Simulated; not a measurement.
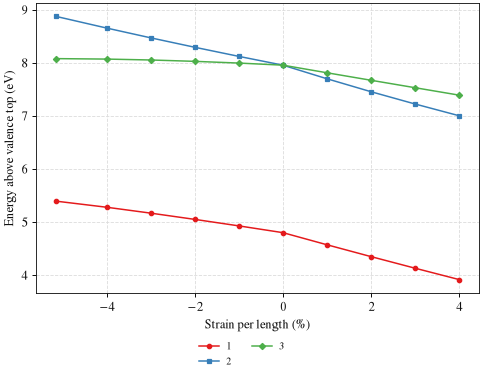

Lowest conduction level at each named k point, counted from the valence-band top at Γ. The curves are numbered.

System: rocksalt MgO, space group Fm-3m (No. 225), 2 atoms in the primitive cell, relaxed with r2SCAN; unstrained, cubic a = 4.204 Å. The cell is strained biaxially in the (111) plane; the length along [111] is relaxed again with r2SCAN. Points keep the names of the unstrained cell; those that the strain makes unlike carry their directions on the cubic axes x, y, z. Level of theory: PBE, built-in PAW set, no spin polarisation, no spin-orbit coupling, 10×10×10 k mesh, 420 eV cutoff, Fermi-Dirac smearing of 0.02 eV.

Which curve belongs to which k point: L [111], L [1−1−1]/[1−11]/[11−1] and Γ?

Answer. 1 is Γ; 2 is L [111]; 3 is L [1−1−1]/[1−11]/[11−1]. Γ falls by 1.48 eV, L [1−1−1]/[1−11]/[11−1] falls by 0.69 eV and L [111] falls by 1.87 eV.

Which of these conduction levels is lowest, and does that change?

Answer. The lowest is the one at Γ, over the whole range, so among these points the gap stays direct.

The strain splits the threefold valence top at Γ, and levels count from its highest part. LDA, GGA and most meta-GGA functionals understate gaps.

Timing: 10 timed runs behind this (PBE single point; inputs of 2 atoms) took 0.32 to 1 s of wall time each (median 0.86 s), on 2 to 4 threads of AMD EPYC 7R13 (Zen 3) or Intel Xeon Platinum 8488C (Sapphire Rapids), where recorded. Some hosts were shared, so the times are rough. The program was a development build.
